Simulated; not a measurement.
# Two runs on SnO$_{2}$

System: SnO$_{2}$ (Immm, 3 atoms in the cell).
Method of run A: DFT, PBE, plane waves, PAW, no spin polarisation.

The structure was built on a prototype by a generator. The geometry comes from this level: r2SCAN (a point of a series of strains). Text and figures count atoms from 1; the logs count them from 0 in places.

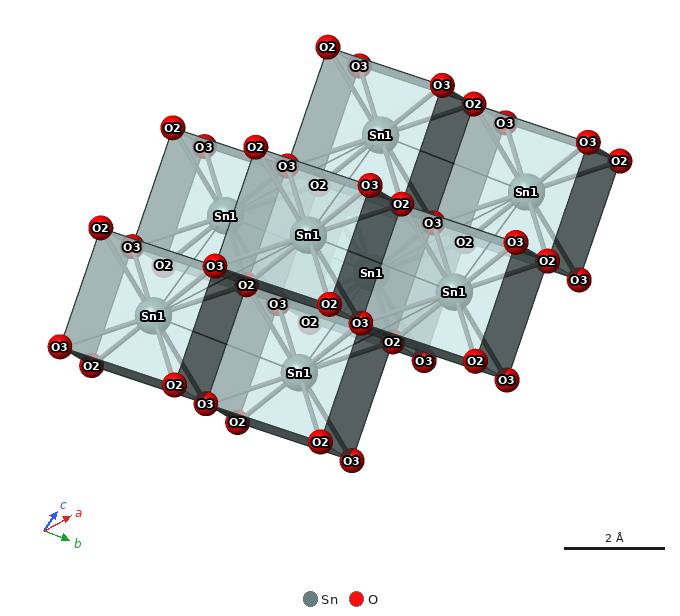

**Figure 1.** The structure (polyhedral view of the reduced cell, seen at an oblique angle; polyhedra are completed across the faces of the cell; atoms are numbered from 1 in the order of the input).

Input file, run A:
```yaml
crystal:
  lattice:
    - [-0.013807395, 2.5334669704, 2.5334669704]
    - [2.5334669704, -0.013807395, 2.5334669704]
    - [2.5196595754, 2.5196595754, 0.0]
  atoms:
    - { symbol: Sn, position: [0.0, 0.0, 0.0] }
    - { symbol: O, position: [0.2502981892, 0.2502981892, 0.2497018108] }
    - { symbol: O, position: [0.7497018108, 0.7497018108, 0.7502981892] }
kpoints:
  mp_grid: { grid: [8, 8, 8] }
  band_path:
    path:
      - [0.0, 0.0, 0.0]
      - [0.5, 0.0, 0.5]
      - [0.625, 0.25, 0.625]
      - [0.375, 0.375, 0.75]
      - [0.5, 0.5, 0.5]
      - [0.5, 0.25, 0.75]
    npoints: 1
hamiltonian:
  xc: pbe
scf:
  occupations: { method: fermi_dirac, width: 0.02 }
  n_extra_bands: 4
output:
  forces: true
  stress: true
  eigenvalues: true
```

Hardware: 4 threads of an Arm (aarch64) CPU, shared host.

Output, shortened to warnings, some set-up lines, iterations and results (run A):
```
Basis set: ecut = 420 eV, 619 PW (Γ), exchange–correlation on 48×48×48 points (8 copies of the dense FFT grid, shifted against one another)
Symmetry: 8 space group operations
k-points: 95 of 512
Initial density: superposition of atomic densities (neutral atoms: chi_scale 0, normalization atom), corrected by the library's trained network
[...]
SCF iter   1: F=—  HF=-7158.188398 eV  |F-HF|=—  |Δ(HF+E_count)|=         —  Δρ=5.51e-3  dr2=9.12e-3  ethr=1.77e-3  ⟨swp⟩=5.9  Hψ=8128  notcnv=0
SCF iter   2: F=—  HF=-7158.186226 eV  |F-HF|=—  |Δ(HF+E_count)|=   2.17e-3  Δρ=2.99e-3  dr2=2.01e-3  ethr=3.51e-5  ⟨swp⟩=2.3  Hψ=3457  notcnv=0
SCF iter   3: F=—  HF=-7158.185814 eV  |F-HF|=—  |Δ(HF+E_count)|=   4.13e-4  Δρ=5.97e-4  dr2=6.30e-5  ethr=7.75e-6  ⟨swp⟩=2.0  Hψ=2574  notcnv=0
SCF iter   4: F=—  HF=-7158.186029 eV  |F-HF|=—  |Δ(HF+E_count)|=   2.15e-4  Δρ=9.49e-5  dr2=1.90e-6  ethr=2.42e-7  ⟨swp⟩=2.0  Hψ=2608  notcnv=0
SCF iter   5: F=-7158.186036 eV  HF=-7158.186036 eV  |F-HF|=4.70e-8  |Δ(HF+E_count)|=   6.63e-6  Δρ=1.16e-5  dr2=1.88e-8  ethr=7.31e-9  ⟨swp⟩=2.1  Hψ=2827  notcnv=0
SCF iter   6: F=-7158.186036 eV  HF=-7158.186036 eV  |F-HF|=1.95e-9  |Δ(HF+E_count)|=   5.96e-8  Δρ=3.12e-6  dr2=2.08e-9  ethr=7.23e-11  ⟨swp⟩=3.2  Hψ=6280  notcnv=0
SCF 1 converged in 6 iterations: F = -7158.186036 eV  dr2 = 2.08e-9
NSCF: frozen V_eff on 6 k-points
SCF converged after 6 iterations
Free energy (F): -7158.186036 eV
Harris-Foulkes:  -7158.186036 eV  (|F-HF|=1.95e-9)
Internal energy: -7158.186033 eV  (E = F + TS)
E sigma→0 (E₀):  -7158.186035 eV
Entropy (-TS):   -0.000003 eV (-0.001 meV/atom)
Fermi energy:    11.936743 eV
--- Per-component energies (eV) ---
  E_band       = -7.470424
  E_kinetic    = 543.199312
  E_local      = -1181.730792  (includes V_loc(G=0)·N_el)
  E_nonlocal   = 67.144870
  E_hartree    = 645.821136
  E_xc         = -527.955917
  E_vxc        = -282.743750  (∫ρ·V_xc dr)
  E_paw        = -4464.339133  (= ΣΔE_a)
  E_vpaw       = -444.988727  (= ΣTr[D̂ρ^β])
  E_aug_tail   = 0.004915  (compensation charges beyond the density's cutoff)
  E_ewald      = -2240.330424
  E_smearing   = -0.000003  (= −TS)
  E_closure    = 0.000000  (closes the sum)
  Σ components = -7158.186036   (vs F -7158.186036, Δ=0.00e0)
--- Forces (eV/Å), atoms counted from 1 ---
  atom   1  Sn     0.00000000     0.00000000     0.00000000
  atom   2  O     -0.00000000    -0.00000000     0.01305072
  atom   3  O      0.00000000     0.00000000    -0.01305072
  max |Σ_I F_I| component: 1.73e-18 eV/Å
--- Stress (GPa, compression-positive) ---
        9.320314       0.245931      -0.000000
        0.245931       9.320314      -0.000000
       -0.000000      -0.000000       9.315221
  P = ⅓ Tr σ = 9.3186 GPa (93.186 kbar)
```

For run B the input was changed thus:
```diff
-  xc: pbe
+  xc: r2scan
-  occupations: { method: fermi_dirac, width: 0.02 }
+  occupations: { method: fixed }
```

How does run B compare with run A?

The total energies belong to different methods, so their difference says nothing on which is more stable or more accurate. The gap on the mesh goes from 0.29 to 0.84 eV. The pressure goes from 9.32 to 0.04 GPa. The functional changes from PBE to r2SCAN. The SCF takes 7 iterations against 6. The default cutoff goes from 420 to 500 eV with the change. The plane waves at Γ go from 619 to 869.

Output, shortened to warnings, some set-up lines, iterations and results (run B):
```
Basis set: ecut = 500 eV, 869 PW (Γ), exchange–correlation on 108×108×108 points (64 copies of the dense FFT grid, shifted against one another)
Symmetry: 8 space group operations
k-points: 95 of 512
Initial density: superposition of atomic densities (neutral atoms: chi_scale 0, normalization atom), corrected by the library's trained network
[...]
SCF iter   1: F=—  HF=-7175.309189 eV  |F-HF|=—  |Δ(HF+E_count)|=         —  Δρ=1.55e-2  dr2=7.71e-2  dr2_τ=1.45e-1  ethr=1.77e-3  ⟨swp⟩=4.1  Hψ=7080  notcnv=0  defer=154
SCF iter   2: F=—  HF=-7175.373216 eV  |F-HF|=—  |Δ(HF+E_count)|=   6.40e-2  Δρ=8.31e-3  dr2=7.69e-3  dr2_τ=2.97e-3  ethr=2.97e-4  ⟨swp⟩=2.3  Hψ=3339  notcnv=0  defer=186
SCF iter   3: F=—  HF=-7175.372191 eV  |F-HF|=—  |Δ(HF+E_count)|=   1.03e-3  Δρ=3.18e-3  dr2=1.71e-3  dr2_τ=1.18e-4  ethr=2.96e-5  ⟨swp⟩=2.0  Hψ=2370  notcnv=0  defer=190
SCF iter   4: F=—  HF=-7175.372092 eV  |F-HF|=—  |Δ(HF+E_count)|=   9.88e-5  Δρ=1.24e-3  dr2=2.05e-4  dr2_τ=1.37e-5  ethr=6.60e-6  ⟨swp⟩=2.0  Hψ=1805  notcnv=0  defer=190
SCF iter   5: F=—  HF=-7175.372087 eV  |F-HF|=—  |Δ(HF+E_count)|=   4.80e-6  Δρ=2.94e-4  dr2=9.93e-6  dr2_τ=8.36e-7  ethr=7.87e-7  ⟨swp⟩=1.0  Hψ=1615  notcnv=0  defer=15
SCF iter   6: F=—  HF=-7175.372088 eV  |F-HF|=—  |Δ(HF+E_count)|=   8.73e-7  Δρ=4.83e-5  dr2=3.16e-7  dr2_τ=2.46e-8  ethr=3.82e-8  ⟨swp⟩=1.1  Hψ=1701  notcnv=0
SCF iter   7: F=-7175.372088 eV  HF=-7175.372088 eV  |F-HF|=3.64e-12  |Δ(HF+E_count)|=   1.91e-8  Δρ=2.57e-6  dr2=8.04e-10  dr2_τ=4.95e-11  ethr=3.85e-10  ⟨swp⟩=5.9  Hψ=7086  …
SCF 1 converged in 7 iterations: F = -7175.372088 eV  dr2 = 8.04e-10
NSCF: frozen V_eff on 6 k-points
SCF converged after 7 iterations
Free energy (F): -7175.372088 eV
Harris-Foulkes:  -7175.372088 eV  (|F-HF|=3.64e-12)
Internal energy: -7175.372088 eV  (E = F + TS)
E sigma→0 (E₀):  -7175.372088 eV
Fermi energy:    11.432704 eV
--- Per-component energies (eV) ---
  E_band       = -27.110369
  E_kinetic    = 544.592537
  E_local      = -1182.936023  (includes V_loc(G=0)·N_el)
  E_nonlocal   = 65.610812
  E_hartree    = 648.202691
  E_xc         = -518.527311
  E_vxc        = -311.988014  (∫ρ·V_xc dr)
  E_paw        = -4492.657919  (= ΣΔE_a)
  E_vpaw       = -458.191704  (= ΣTr[D̂ρ^β])
  E_aug_tail   = 0.002111  (compensation charges beyond the density's cutoff)
  E_vtau       = 19.394538  (kinetic-family band-sum trace: ∫τ·v_τ [+ j·A + Jᵃ·Aᵃ] dr)
  E_ewald      = -2240.330424
  E_core_change = 0.671438  (= ΣΔE_core)
  E_smearing   = -0.000000  (= −TS)
  E_closure    = -0.000000  (closes the sum)
  Σ components = -7175.372088   (vs F -7175.372088, Δ=0.00e0)
--- Forces (eV/Å), atoms counted from 1 ---
  atom   1  Sn     0.00000000     0.00000000    -0.00000000
  atom   2  O     -0.00000000     0.00000000     0.00105674
  atom   3  O      0.00000000     0.00000000    -0.00105674
  max |Σ_I F_I| component: 6.94e-18 eV/Å
--- Stress (GPa, compression-positive) ---
        0.045141       0.185452       0.000000
        0.185452       0.045141      -0.000000
        0.000000      -0.000000       0.037171
  P = ⅓ Tr σ = 0.0425 GPa (0.425 kbar)
```

The two runs side by side:

| quantity | run A | run B |
| --- | --- | --- |
| outcome | converged | converged |
| free energy per atom (eV) | −2386.0620 | −2391.7907 |
| gap on the mesh (eV) | 0.29 | 0.84 |
| pressure (GPa) | 9.32 | 0.04 |
| largest force (eV/Å) | 0.013 | 0.001 |
| SCF iterations | 6 | 7 |
| irreducible k-points | 95 | 95 |
| plane waves at Γ | 619 | 869 |
| wall time (shared host) | 1 s | 2.5 s |

For run A: The cell is under a pressure of 9.3 GPa at this level, so it is not at its volume of zero pressure.
